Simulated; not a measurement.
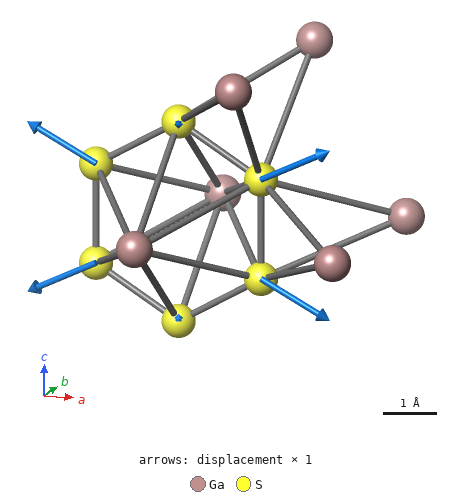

This is a relaxation of crystalline Ga2S3 (built on the K2P3-69 type type). The starting structure is drawn; blue arrows show the displacements (the part carried along by the change of the cell is left out), at their true length.

Style: ball-and-stick. Shown: the atoms within 4.2 Å of the atom that moves most (axes of the conventional cell (4 times the calculation's cell)), slightly off an axis. Lengths and directions refer to the drawn axes.

All numbers below come from an electronic-structure code, DFT, PBEsol, plane waves, PAW. (plane-wave cutoff 420 eV; k-point mesh 4 × 4 × 4; occupations fermi dirac; smearing width 0.03 eV; no spin polarisation; cell and atoms relaxed; force threshold 0.01 eV/Å; at most 120 steps)

What did the optimiser do to the structure, and how much energy did it gain?

Over 31 accepted moves (36 points after the start) the energy falls by 864 meV per atom. Largest force component: 3.9 eV/Å at the start, 0.009 eV/Å at the end. Pressure: 9.68 GPa at the start and −0.01 GPa at the end. The line search rejected the trial steps at points 17, 33 of the run, counted from 0. The SCF was repeated 3 times at an unchanged geometry on a basis and grid sized afresh for the cell, which shifted the energy by 10.7 meV per atom at most. The largest moves relative to the cell, 1.59 Å, are those of S atoms. Largest moves by element: S 1.59 Å, Ga 0.11 Å. The volume changes by −3.3 %, with a 7.862 → 11.803 Å (+50.1 %), b 8.551 → 5.971 Å (−30.2 %), c 13.036 → 12.020 Å (−7.8 %). Among the contacts that change: S–S 1.968 → 3.973 Å, Ga–S 3.049 → 4.548 Å, S–S 1.966 → 3.219 Å, Ga–S 3.134 → 2.284 Å. Bonds break: S–S (1.97 → 3.22 Å), S–S (1.97 → 3.97 Å). The space group stays Fmmm (No. 69).

The PBEsol relaxation behind this (10 atoms in its input) took 2.6 min (wall time) on 4 threads of Arm Neoverse V1, with a peak memory of 0.76 GiB. The command was `dft run input.yaml --threads 4 --pin off --max-ram 4608MiB --backend cpu --events-out ev --progress --plain --runs-dir out`. The host was shared, so the time is rough. The program was a development build.
